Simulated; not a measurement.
This input was run:

```
crystal:
  lattice:
    - [4.4500397, 0.0, 0.0]
    - [0.0, 4.4500397, 0.0]
    - [0.0, 0.0, 18.8565787]
  atoms:
    - { symbol: Al, position: [0.0, 0.0, 0.826562] }
    - { symbol: Al, position: [0.5, 0.5, 0.663194] }
    - { symbol: Al, position: [0.0, 0.0, 0.5] }
    - { symbol: Al, position: [0.5, 0.5, 0.336806] }
    - { symbol: Al, position: [0.0, 0.0, 0.173438] }
    - { symbol: In, position: [0.5, 0.5, 0.0] }
    - { symbol: Sb, position: [0.5, 0.0, 0.744827] }
    - { symbol: Sb, position: [0.0, 0.5, 0.581586] }
    - { symbol: Sb, position: [0.5, 0.0, 0.418414] }
    - { symbol: Sb, position: [0.0, 0.5, 0.255173] }
    - { symbol: Sb, position: [0.5, 0.0, 0.092788] }
    - { symbol: Sb, position: [0.0, 0.5, 0.907212] }
basis:
  ecutwfc: 420
kpoints:
  mp_grid: { grid: [6, 6, 2] }
  band_path:
    path:
      - [[0.0, 0.0, 0.0], [0.0, 0.5, 0.0], [0.5, 0.5, 0.0], [0.0, 0.0, 0.0], [0.0, 0.0, 0.5], [0.0, 0.5, 0.5], [0.5, 0.5, 0.5], [0.0, 0.0, 0.5]]
      - [[0.0, 0.5, 0.0], [0.0, 0.5, 0.5]]
      - [[0.5, 0.5, 0.0], [0.5, 0.5, 0.5]]
    npoints: 10
hamiltonian:
  xc: pbe
scf:
  occupations: { method: gaussian, width: 0.02 }
  n_extra_bands: 30
output:
  forces: true
  stress: true
  eigenvalues: true
  populations: true
  dos: { projected: true, de: 0.02, nscf_kmesh: { grid: [9, 9, 3] } }
  bader: false
  write_density: true
  write_potential: true
  elf: true
  volumetric_format: npy
```

Run as:
```bash
dft run input.yaml --threads 4 --pin off --max-ram 8192MiB --backend cpu --events-out ev --progress --plain --runs-dir out
```

What does the calculation give for the electronic structure? The path is Γ–X–M–Γ–Z–R–A–Z|X–R|M–A.

The bands leave a gap. The gap along this path is 0.88 eV and direct: both edges lie at Γ. Two bands meet at the valence-band top at Γ: it is doubly degenerate (spin aside). The next level lies only 0.07 eV lower. The top valence band spans 2.2 eV and the lowest conduction band 1.3 eV. The direct gaps are 3.76 eV at A, 1.89 eV at X and 1.43 eV at R.

The structure is an invented one, so it need not be a known or stable phase. Spin-orbit coupling is left out, which matters for Sb.

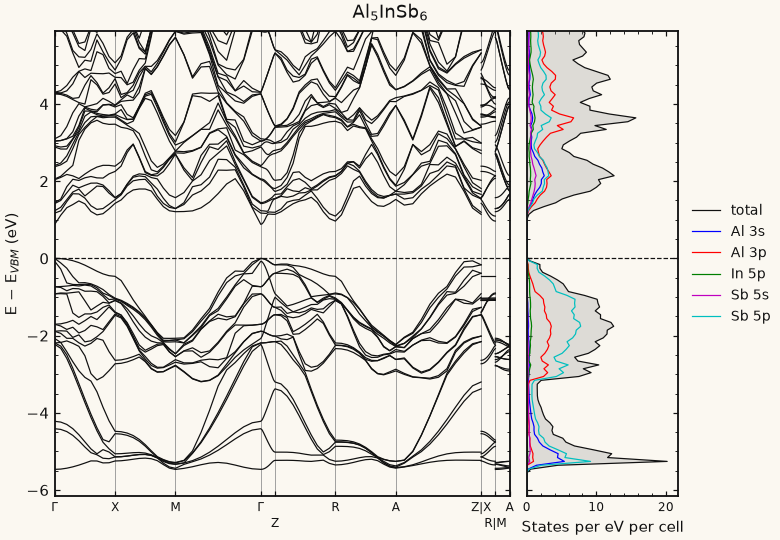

Band structure and density of states. Energies are counted from the top of the valence band. The partial curves are projected on Löwdin-orthogonalised atomic shells.

Time and hardware: the PBE single point behind this (12 atoms in its input) needed 2 min of wall time on 4 threads of AMD EPYC 7R43 (Zen 3), with a peak memory of 2.2 GiB. The host was shared with other jobs. The program was a development build.
